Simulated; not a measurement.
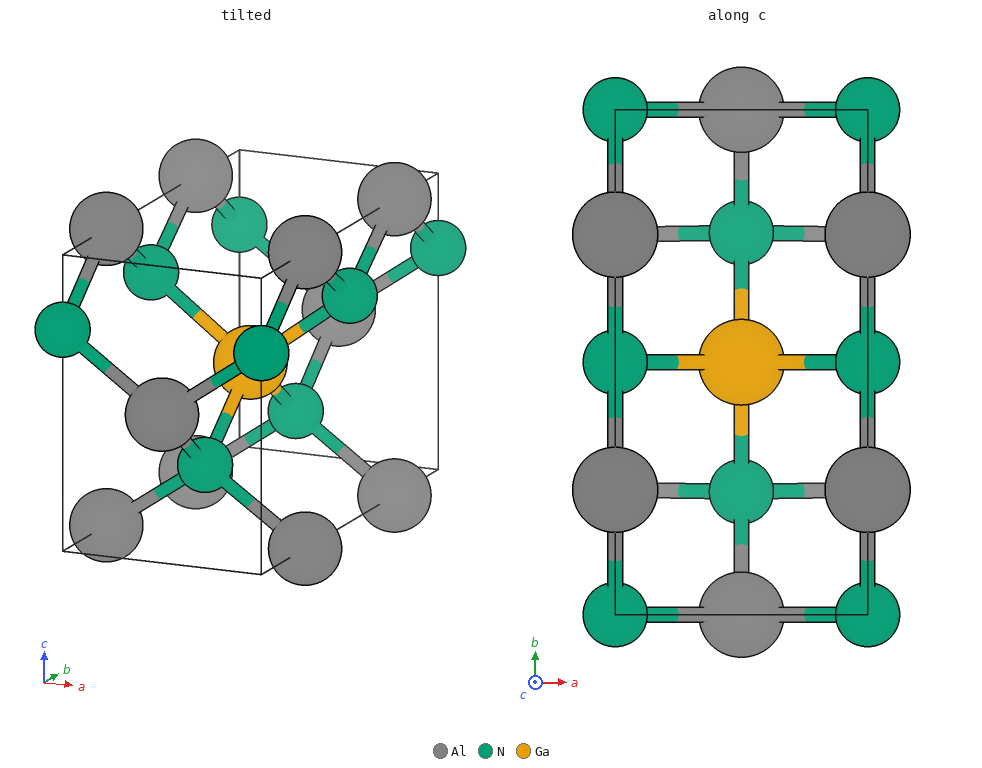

The image is a ball-and-stick drawing of a crystal, viewed slightly off an axis and along the c axis. The parallelepiped is the conventional unit cell.

Al$_{3}$GaN$_{4}$, space group Pmm2 (No. 25), a = 3.113 Å, b = 6.226 Å, c = 4.399 Å, α = 90.00°, β = 90.00°, γ = 90.00°. Its origin is a structure type filled with these elements by a generator (whether the compound takes this form wasn't checked). Earlier steps of the study, as a rule a relaxation of our own, may have changed the cell and positions, so they can lie some per cent off the listed ones. The program was used for an electronic-structure calculation on it.

This one geometry was computed with an electronic-structure code (DFT, plane waves, PAW) at five levels of theory: r2SCAN, PBE, PBE0, PBE with spin-orbit coupling and HSE06. It was relaxed beforehand with r2SCAN.

### Which level gives the highest pressure at this volume, and what does that say about its equilibrium volume?

Highest: PBE (5.0 GPa) and PBE with spin-orbit coupling (5.0 GPa), which points to the largest equilibrium volume. Lowest, with the smallest volume: PBE0 (-0.6 GPa) and HSE06 (-0.5 GPa). Levels within 0.5 GPa of each other can't be told apart.

### How does the band gap change with the level of theory?

PBE with spin-orbit coupling: a gap of 3.23 eV, indirect; PBE: a gap of 3.23 eV, indirect; r2SCAN: a gap of 3.78 eV, indirect; HSE06: a gap of 4.40 eV, indirect; PBE0: a gap of 5.13 eV, indirect.

### Collect the results in a table.

| level | cutoff (eV) | k-mesh of the run's cell | gap (eV) | pressure (GPa) |
| --- | --- | --- | --- | --- |
| r2SCAN | 500 | 8×4×6 | 3.78 | 0.0 |
| PBE | 420 | 8×4×6 | 3.23 | 5.0 |
| PBE0 | 420 | 6×2×4 | 5.13 | -0.6 |
| PBE with spin-orbit coupling | 420 | 8×4×6 | 3.23 | 5.0 |
| HSE06 | 420 | 6×2×4 | 4.40 | -0.5 |

Gaps are taken on the k-mesh or band path of each run.

Cost: 5 timed runs behind this (inputs of 8 atoms) took 8.3 to 53 s of wall time each (median 36 s), on 4 threads of Arm Neoverse V2. Among them: PBE band structure, 8.3 s; r2SCAN single point, 11 s; PBE0 single point, 53 s; HSE06 single point, 53 s. Launch command: `dft run input.yaml --threads 4 --pin off --max-ram 6451MiB --backend cpu --events-out ev --progress --plain --runs-dir out`. The times give a sense of scale, and aren't a controlled comparison. The hosts were shared with other jobs. The program was a development build.
